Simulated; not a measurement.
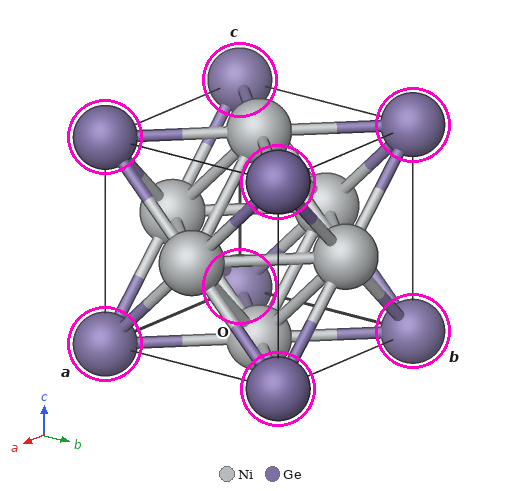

For Ni3Ge, coordinates from a relaxation with DFT PBE, scalar-relativistic, plane waves, PAW; the starting structure was generated, so it need not be a known form of this composition: one unit cell; the ringed atoms, with their copies on corners, edges and faces, form one crystallographic orbit. Symmetry computed with spglib at a tolerance of 0.002 Å; standard conventional cell.

a = 3.578 Å, b = 3.578 Å, c = 3.578 Å, α = 90.00°, β = 90.00°, γ = 90.00°; space group No. 221, Pm-3m.

**Which Wyckoff position do the ringed atoms fill?**

Ge on 1a, site symmetry m-3m: 48 operations a cell over 48 that keep the site give 1 atom, with 0 free parameters.

**List their coordinates.**

(0, 0, 0).

The PBE cell relaxation behind this (4 atoms in its input) took 63 s (wall time) on one thread (processor not recorded). The program was a development build.
